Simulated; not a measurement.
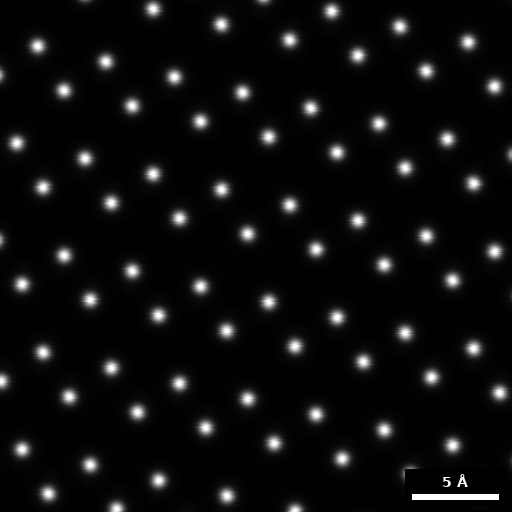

Z-contrast image of a crystal. Simulated incoherent Z contrast: every atom adds Z^1.8 spread by a probe of 0.64 Å full width; channelling and multiple scattering are left out. The probe carries 25 % of its weight in a tail 2.5 times as wide. A slight drift was added.

> Measure the repeat of the pattern.

The pattern repeats on a rectangular net of 4.1 × 5.8 Å.

> What is the plane group of the image?

p2mg: mirror lines in one direction, glide lines across them, twofold points on the glide lines.

The crystal is ThN (P4/nmm, No. 129) seen along [100]. Atomic positions: coordinates from a relaxation at fixed volume with DFT LDA, scalar-relativistic, plane waves, PAW; the starting structure was generated, so it need not be a known form of this composition.

Cost: a run of the LDA fixed-volume relaxation behind this (4 atoms in its input) needed 19 s of wall time on 4 threads of Arm Neoverse N1, with a peak memory of 0.46 GiB. The host was shared with other jobs. The program was a development build.
